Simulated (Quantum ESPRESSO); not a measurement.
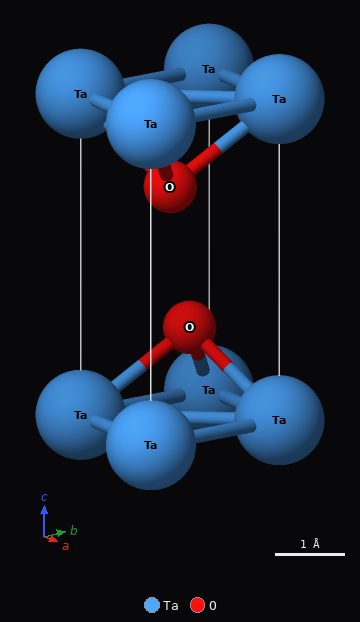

Figure 1. The structure (ball-and-stick view of the cell of the calculation, seen slightly off an axis).

## Projected density-of-states run of TaO2 (part 1 of 2)

System: TaO2 (3 atoms in the cell).
Method: Kohn-Sham DFT of a periodic cell, PBE, DFT+U, GBRV 1.5 PBE, spin-polarised (Quantum ESPRESSO 7.5).

The structure was built on a prototype by a generator; it need not be a known phase.

Output:
```
This program is part of the open-source Quantum ESPRESSO suite
     for quantum simulation of materials; please cite
         "P. Giannozzi et al., J. Phys.:Condens. Matter 21 395502 (2009);
         "P. Giannozzi et al., J. Phys.:Condens. Matter 29 465901 (2017);
         "P. Giannozzi et al., J. Chem. Phys. 152 154105 (2020);
          URL
     in publications or presentations arising from this work. More details at

     Message from routine setup:
     using ibrav=0 with symmetry is DISCOURAGED, use correct ibrav instead

     G-vector sticks info
     --------------------
     sticks:   dense  smooth     PW     G-vecs:    dense   smooth      PW
     Sum         769     379    121                28267     9969    1785

     Using Slab Decomposition

     bravais-lattice index     =            0
     lattice parameter (alat)  =       5.6034  a.u.
     unit-cell volume          =     245.7995 (a.u.)^3
     number of atoms/cell      =            3
     number of atomic types    =            2
     number of electrons       =        25.00
     number of Kohn-Sham states=           22
     kinetic-energy cutoff     =      45.0000  Ry
     charge density cutoff     =     360.0000  Ry
     scf convergence threshold =      1.2E-07
     mixing beta               =       0.3000
     number of iterations used =           12  plain     mixing
     Exchange-correlation= SLA  PW   PBE  PBE
                           (   1   4   3   4   0   0   0)
     Hubbard projectors: ortho-atomic
     Hubbard parameters of DFT+U (Dudarev formulation) in eV:
     U(Ta-5d) =  6.0000

     Internal variables: lda_plus_u =T, lda_plus_u_kind = 0

     Internal variables: orbital_resolved =F, hub_pot_fix =F, apply_U = F

     celldm(1)=   5.603423  celldm(2)=   0.000000  celldm(3)=   0.000000
     celldm(4)=   0.000000  celldm(5)=   0.000000  celldm(6)=   0.000000

     crystal axes: (cart. coord. in units of alat)
               a(1) = (   1.000000   0.000000   0.000000 )
               a(2) = (  -0.500000   0.866025   0.000000 )
               a(3) = (   0.000000   0.000000   1.613208 )

     reciprocal axes: (cart. coord. in units 2 pi/alat)
               b(1) = (  1.000000  0.577350 -0.000000 )
               b(2) = (  0.000000  1.154701  0.000000 )
               b(3) = (  0.000000 -0.000000  0.619883 )

     PseudoPot. # 1 for Ta read from file:
     ta_pbe_v1.uspp.F.UPF
     Pseudo is Ultrasoft + core correction, Zval = 13.0
     Generated by new atomic code, or converted to UPF format
     Using radial grid of  921 points,  7 beta functions with:
                l(1) =   0
                l(2) =   0
                l(3) =   1
                l(4) =   1
                l(5) =   2
                l(6) =   2
                l(7) =   3
     Q(r) pseudized with  6 coefficients,  rinner =    1.300   1.300   1.300
                                                       1.300   1.300   1.300
                                                       1.300

     PseudoPot. # 2 for O  read from file:
     o_pbe_v1.2.uspp.F.UPF
     Pseudo is Ultrasoft + core correction, Zval =  6.0
     Generated by new atomic code, or converted to UPF format
     Using radial grid of  737 points,  5 beta functions with:
                l(1) =   0
                l(2) =   0
                l(3) =   1
                l(4) =   1
                l(5) =   2
     Q(r) pseudized with  8 coefficients,  rinner =    0.900   0.900   0.900
                                                       0.900   0.900

     atomic species   valence    mass     pseudopotential
     Ta               13.00   180.94790     Ta( 1.00)
     O                 6.00    15.99900     O ( 1.00)

     Starting magnetic structure
     atomic species   magnetization
     Ta              0.077
     O               0.000

     12 Sym. Ops., with inversion, found

   Cartesian axes

     site n.     atom                  positions (alat units)
         1        Ta     tau(   1) = (   0.0000000   0.0000000   0.0000000  )
         2        O      tau(   2) = (   0.0000000   0.5773503   0.4065283  )
         3        O      tau(   3) = (   0.5000000   0.2886751   1.2066792  )

     number of k points=     6  Gaussian smearing, width (Ry)=  0.0037
                       cart. coord. in units 2pi/alat
        k(    1) = (   0.0000000   0.0000000   0.0000000), wk =   0.0555556
        k(    2) = (   0.0000000   0.0000000  -0.3099415), wk =   0.0555556
        k(    3) = (   0.0000000   0.3849002   0.0000000), wk =   0.3333333
        k(    4) = (   0.0000000   0.3849002  -0.3099415), wk =   0.3333333
        k(    5) = (   0.3333333   0.5773503   0.0000000), wk =   0.1111111
        k(    6) = (   0.3333333   0.5773503  -0.3099415), wk =   0.1111111

     Dense  grid:    28267 G-vectors     FFT dimensions: (  36,  36,  60)

     Smooth grid:     9969 G-vectors     FFT dimensions: (  24,  24,  40)

     Generating pointlists ...
     new r_m :   0.2913 (alat units)  1.6321 (a.u.) for type    1
     new r_m :   0.2913 (alat units)  1.6321 (a.u.) for type    2

     Initial potential from superposition of free atoms

     starting charge      24.9989, renormalised to      25.0000

     negative rho (up, down):  5.029E-02 4.307E-02

     STARTING HUBBARD OCCUPATIONS:

     =================== HUBBARD OCCUPATIONS ===================
     ------------------------ ATOM    1 ------------------------
     Tr[ns(  1)] (up, down, total) =   3.00000  0.00000  3.00000
     Atomic magnetic moment for atom   1 =   3.00000
     SPIN  1
     eigenvalues:
       0.600  0.600  0.600  0.600  0.600
     eigenvectors (columns):
       1.000  0.000  0.000  0.000  0.000
       0.000  1.000  0.000  0.000  0.000
       0.000  0.000  1.000  0.000  0.000
       0.000  0.000  0.000  1.000  0.000
       0.000  0.000  0.000  0.000  1.000
     occupation matrix ns (before diag.):
       0.600  0.000  0.000  0.000  0.000
       0.000  0.600  0.000  0.000  0.000
       0.000  0.000  0.600  0.000  0.000
       0.000  0.000  0.000  0.600  0.000
       0.000  0.000  0.000  0.000  0.600
     SPIN  2
     eigenvalues:
       0.000  0.000  0.000  0.000  0.000
     eigenvectors (columns):
       1.000  0.000  0.000  0.000  0.000
       0.000  1.000  0.000  0.000  0.000
       0.000  0.000  1.000  0.000  0.000
       0.000  0.000  0.000  1.000  0.000
       0.000  0.000  0.000  0.000  1.000
     occupation matrix ns (before diag.):
       0.000  0.000  0.000  0.000  0.000
       0.000  0.000  0.000  0.000  0.000
       0.000  0.000  0.000  0.000  0.000
       0.000  0.000  0.000  0.000  0.000
       0.000  0.000  0.000  0.000  0.000

     Number of occupied Hubbard levels =    3.0000

     Atomic wfc used for Hubbard projectors are orthogonalized

     Starting wfcs are   21 randomized atomic wfcs +    1 random wfcs

     Self-consistent Calculation

     iteration #  1     ecut=    45.00 Ry     beta= 0.30
     Davidson diagonalization with overlap
     ethr =  1.00E-02,  avg # of iterations =  4.8

     =================== HUBBARD OCCUPATIONS ===================
     ------------------------ ATOM    1 ------------------------
     Tr[ns(  1)] (up, down, total) =   1.71510  0.58306  2.29815
     Atomic magnetic moment for atom   1 =   1.13204
     SPIN  1
     eigenvalues:
       0.253  0.253  0.337  0.436  0.436
     eigenvectors (columns):
       0.000  0.000  1.000  0.000 -0.000
      -0.772 -0.256  0.000 -0.146 -0.563
      -0.256  0.772  0.000 -0.563  0.146
      -0.183  0.552 -0.000  0.787 -0.205
      -0.552 -0.183  0.000  0.205  0.787
     occupation matrix ns (before diag.):
       0.337  0.000 -0.000  0.000  0.000
       0.000  0.315  0.000 -0.000 -0.087
      -0.000  0.000  0.315 -0.087  0.000
       0.000 -0.000 -0.087  0.374 -0.000
       0.000 -0.087  0.000 -0.000  0.374
     SPIN  2
     eigenvalues:
       0.072  0.077  0.077  0.178  0.178
     eigenvectors (columns):
       1.000 -0.000 -0.000 -0.000 -0.000
      -0.000  0.138 -0.626 -0.706 -0.301
       0.000  0.626  0.138 -0.301  0.706
      -0.000 -0.749 -0.165 -0.252  0.590
      -0.000 -0.165  0.749 -0.590 -0.252
     occupation matrix ns (before diag.):
       0.072  0.000 -0.000  0.000  0.000
       0.000  0.137  0.000 -0.000  0.050
      -0.000  0.000  0.137  0.050  0.000
       0.000 -0.000  0.050  0.119 -0.000
       0.000  0.050  0.000 -0.000  0.119

     Number of occupied Hubbard levels =    2.2982

     negative rho (up, down):  4.995E-02 4.476E-02

     total energy              =    -206.00876732 Ry
     estimated scf accuracy    <       1.11630485 Ry

     total magnetization       =     1.00 Bohr mag/cell
     absolute magnetization    =     1.25 Bohr mag/cell

     iteration #  2     ecut=    45.00 Ry     beta= 0.30
     Davidson diagonalization with overlap
     ethr =  4.47E-03,  avg # of iterations =  1.8

     negative rho (up, down):  4.984E-02 4.602E-02

     total energy              =    -206.21413998 Ry
     estimated scf accuracy    <       0.05533299 Ry

     total magnetization       =     0.78 Bohr mag/cell
     absolute magnetization    =     0.94 Bohr mag/cell

     iteration #  3     ecut=    45.00 Ry     beta= 0.30
     Davidson diagonalization with overlap
     ethr =  2.21E-04,  avg # of iterations =  2.0

     negative rho (up, down):  4.958E-02 4.878E-02

     total energy              =    -206.22258478 Ry
     estimated scf accuracy    <       0.02348399 Ry

     total magnetization       =     0.78 Bohr mag/cell
     absolute magnetization    =     0.94 Bohr mag/cell

     iteration #  4     ecut=    45.00 Ry     beta= 0.30
     Davidson diagonalization with overlap
     ethr =  9.39E-05,  avg # of iterations =  1.8

     negative rho (up, down):  4.952E-02 4.933E-02

     total energy              =    -206.22536061 Ry
     estimated scf accuracy    <       0.00175442 Ry

     total magnetization       =     0.78 Bohr mag/cell
     absolute magnetization    =     0.93 Bohr mag/cell

     iteration #  5     ecut=    45.00 Ry     beta= 0.30
     Davidson diagonalization with overlap
     ethr =  7.02E-06,  avg # of iterations =  3.4

     negative rho (up, down):  4.947E-02 4.962E-02

     total energy              =    -206.22585126 Ry
     estimated scf accuracy    <       0.00034569 Ry

     total magnetization       =     0.78 Bohr mag/cell
     absolute magnetization    =     0.92 Bohr mag/cell

     iteration #  6     ecut=    45.00 Ry     beta= 0.30
     Davidson diagonalization with overlap
     ethr =  1.38E-06,  avg # of iterations =  1.8

     negative rho (up, down):  4.940E-02 4.965E-02

     total energy              =    -206.22597986 Ry
     estimated scf accuracy    <       0.00010640 Ry

     total magnetization       =     0.78 Bohr mag/cell
     absolute magnetization    =     0.92 Bohr mag/cell

     iteration #  7     ecut=    45.00 Ry     beta= 0.30
     Davidson diagonalization with overlap
     ethr =  4.26E-07,  avg # of iterations =  1.7

     negative rho (up, down):  4.940E-02 4.966E-02

     total energy              =    -206.22604705 Ry
     estimated scf accuracy    <       0.00004576 Ry

     total magnetization       =     0.78 Bohr mag/cell
     absolute magnetization    =     0.91 Bohr mag/cell

     iteration #  8     ecut=    45.00 Ry     beta= 0.30
     Davidson diagonalization with overlap
     ethr =  1.83E-07,  avg # of iterations =  1.0

     negative rho (up, down):  4.938E-02 4.964E-02

     total energy              =    -206.22604646 Ry
     estimated scf accuracy    <       0.00002541 Ry

     total magnetization       =     0.78 Bohr mag/cell
     absolute magnetization    =     0.91 Bohr mag/cell

     iteration #  9     ecut=    45.00 Ry     beta= 0.30
     Davidson diagonalization with overlap
     ethr =  1.02E-07,  avg # of iterations =  1.6

     negative rho (up, down):  4.938E-02 4.964E-02

     total energy              =    -206.22605872 Ry
     estimated scf accuracy    <       0.00000071 Ry

     total magnetization       =     0.78 Bohr mag/cell
     absolute magnetization    =     0.91 Bohr mag/cell

     iteration # 10     ecut=    45.00 Ry     beta= 0.30
     Davidson diagonalization with overlap
     ethr =  2.82E-09,  avg # of iterations =  1.1

     negative rho (up, down):  4.940E-02 4.963E-02

     total energy              =    -206.22605886 Ry
     estimated scf accuracy    <       0.00000065 Ry

     total magnetization       =     0.78 Bohr mag/cell
     absolute magnetization    =     0.91 Bohr mag/cell

     iteration # 11     ecut=    45.00 Ry     beta= 0.30
     Davidson diagonalization with overlap
     ethr =  2.59E-09,  avg # of iterations =  2.0

     negative rho (up, down):  4.940E-02 4.963E-02

     Magnetic moment per site  (integrated on atomic sphere of radius R)
     atom   1 (R=0.291)  charge=  8.3524  magn=  0.3615
     atom   2 (R=0.291)  charge=  5.7604  magn= -0.0207
     atom   3 (R=0.291)  charge=  5.7604  magn= -0.0207

     End of self-consistent calculation

     =================== HUBBARD OCCUPATIONS ===================
     ------------------------ ATOM    1 ------------------------
     Tr[ns(  1)] (up, down, total) =   1.93181  1.13435  3.06616
     Atomic magnetic moment for atom   1 =   0.79746
     SPIN  1
     eigenvalues:
       0.258  0.307  0.307  0.530  0.530
     eigenvectors (columns):
       1.000  0.000 -0.000 -0.000 -0.000
      -0.000  0.629 -0.330  0.120 -0.694
       0.000  0.330  0.629  0.694  0.120
      -0.000  0.327  0.623 -0.700 -0.121
      -0.000  0.623 -0.327 -0.121  0.700
     occupation matrix ns (before diag.):
       0.258  0.000 -0.000  0.000  0.000
       0.000  0.417  0.000 -0.000 -0.111
      -0.000  0.000  0.417 -0.111  0.000
       0.000 -0.000 -0.111  0.419 -0.000
       0.000 -0.111  0.000 -0.000  0.419
     SPIN  2
     eigenvalues:
       0.171  0.185  0.185  0.297  0.297
     eigenvectors (columns):
       1.000 -0.000 -0.000 -0.000 -0.000
      -0.000  0.114 -0.716 -0.601 -0.336
       0.000  0.716  0.114 -0.336  0.601
      -0.000 -0.680 -0.108 -0.354  0.633
      -0.000 -0.108  0.680 -0.633 -0.354
     occupation matrix ns (before diag.):
       0.171  0.000 -0.000  0.000  0.000
       0.000  0.238  0.000 -0.000  0.056
      -0.000  0.000  0.238  0.056  0.000
       0.000 -0.000  0.056  0.244 -0.000
       0.000  0.056  0.000 -0.000  0.244

     Number of occupied Hubbard levels =    3.0662

 ------ SPIN UP ------------

          k = 0.0000 0.0000 0.0000 (  1237 PWs)   bands (ev):

   -57.6848 -24.3100 -23.8487 -23.8487  -8.0594  -6.0799   4.7957   6.5132
     6.5132   9.3759   9.3759   9.5160  12.2640  12.2640  14.1482  15.5356
    18.1019  18.1019  19.4447  25.3955  28.7370  29.6513

          k = 0.0000 0.0000-0.3099 (  1232 PWs)   bands (ev):

   -57.6807 -24.3128 -23.8488 -23.8488  -7.7997  -6.4137   5.7374   6.5681
     6.5681   7.7700   9.2612   9.2612  12.2282  12.2282  14.7377  16.7476
    18.2915  18.2915  19.2587  23.2549  30.5152  31.1539

          k = 0.0000 0.3849 0.0000 (  1264 PWs)   bands (ev):
```

Run time: the Quantum ESPRESSO run behind this (3 atoms in its input) took 35 s of wall time on one thread of Intel Xeon at 2.7 GHz. The host was shared with other jobs.
